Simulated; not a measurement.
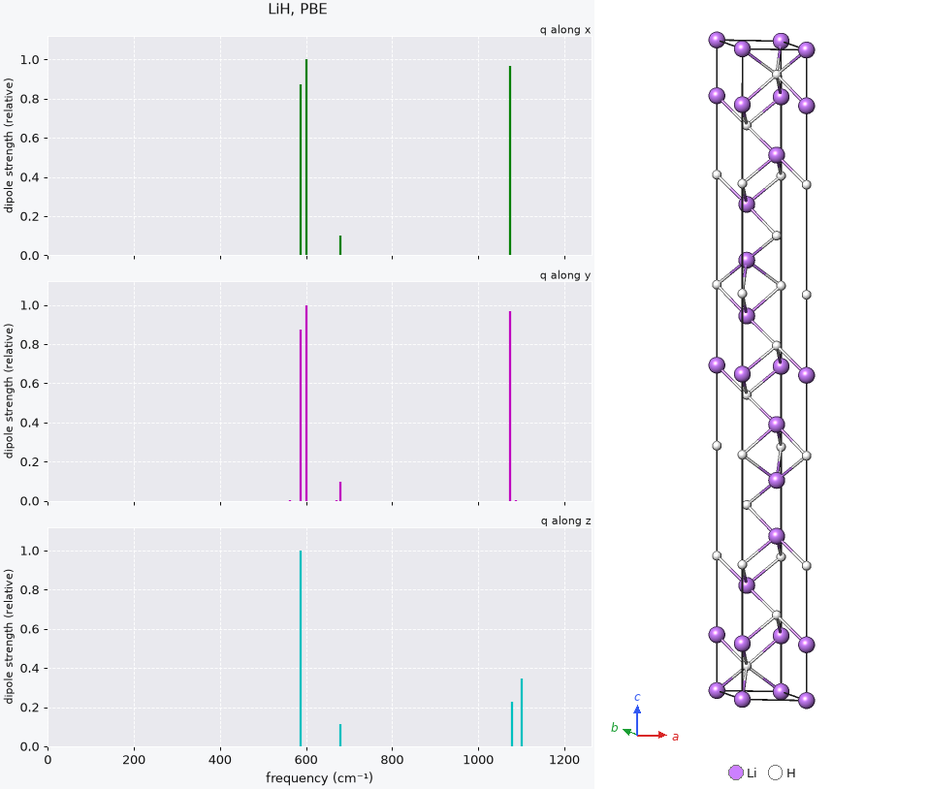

The plot gives the computed polar optical modes, transverse and longitudinal, for each direction of approach to the zone centre for LiH, space group R-3m (No. 166) (cell built by us, not taken from a database). Each panel is scaled to its strongest line. The conventional cell is drawn beside the plot.

The given structure:
```
Li H
1.0
     1.40333    0.81021    9.52351
    -1.40333    0.81021    9.52351
     0.00000   -1.62042    9.52351
Li H
4 4
Cartesian
  0.0000 0.0000 0.0000
  0.0000 0.0000 14.2853
  0.0000 0.0000 26.1204
  0.0000 0.0000 2.4501
  0.0000 0.0000 22.6520
  0.0000 0.0000 5.9185
  0.0000 0.0000 17.8230
  0.0000 0.0000 10.7475
```

How it was computed, with an electronic-structure code: optical phonons of an insulator on the approach to the zone centre along x, y and z with the field of polar modes, imaginary frequencies are negative; plane waves with PAW datasets. Level: PBE, no spin polarisation.

wave cutoff 420 eV; k mesh 12×12×12; occupations fixed; pressure 0 GPa.

Question: Where do the polar lines stronger than 2 % of the strongest lie for each direction?

Answer: Along x the polar lines lie at 586.7, 600.0, 680.7, 1074.0 cm⁻¹; along y the polar lines lie at 586.7, 600.0, 680.7, 1074.0 cm⁻¹; along z the polar lines lie at 586.7, 680.7, 1077.8, 1100.9 cm⁻¹.

The computed values:

```
at  frequency (cm⁻¹)  degeneracy  dipole strength ((D/Å)²/amu)
 x             108.7           1                         0.021
 x             108.9           1                         0.002
 x             165.6           2                             0
 x             242.7           1                         0.006
 x             242.8           1                             0
 x             383.5           1                         0.076
 x             387.1           1                             0
 x             562.2           1                         0.094
 x             586.7           1                          89.8
 x             600.0           1                           103
 x             653.6           2                             0
 x             670.4           1                         0.263
 x             680.7           1                          10.2
 x             760.6           2                             0
 x            1060.2           1                             0
 x            1074.0           1                          99.8
 x            1087.3           1                         0.093
 x            1093.4           1                             0
 y             108.7           1                         0.021
 y             108.9           1                         0.002
 y             165.6           2                             0
 y             242.7           1                         0.006
 y             242.8           1                             0
 y             383.5           1                         0.076
 y             387.1           1                             0
 y             562.2           1                         0.094
 y             586.7           1                          89.8
 y             600.0           1                           103
 y             653.6           2                             0
 y             670.4           1                         0.263
 y             680.7           1                          10.2
 y             760.6           2                             0
 y            1060.2           1                             0
 y            1074.0           1                          99.8
 y            1087.3           1                         0.093
 y            1093.4           1                             0
 z             108.7           2                         0.043
 z             165.6           2                             0
 z             242.7           2                         0.011
 z             383.6           1                         0.003
 z             387.1           1                             0
 z             562.2           1                             0
 z             586.7           2                           180
 z             653.6           2                             0
 z             680.7           2                          20.4
 z             760.6           2                             0
 z            1060.2           1                             0
 z            1077.8           1                          40.6
 z            1093.4           1                             0
 z            1100.9           1                          62.5
```

The PBE phonon run behind this needed 9.5 min (wall time) on 4 threads of Arm Neoverse V2, with a peak memory of 2.2 GiB. The command was `dft run input.yaml --threads 4 --pin off --max-ram 8192MiB --backend cpu --events-out ev --progress --plain --runs-dir out`. The host was shared, so the time is rough. The program was a development build.
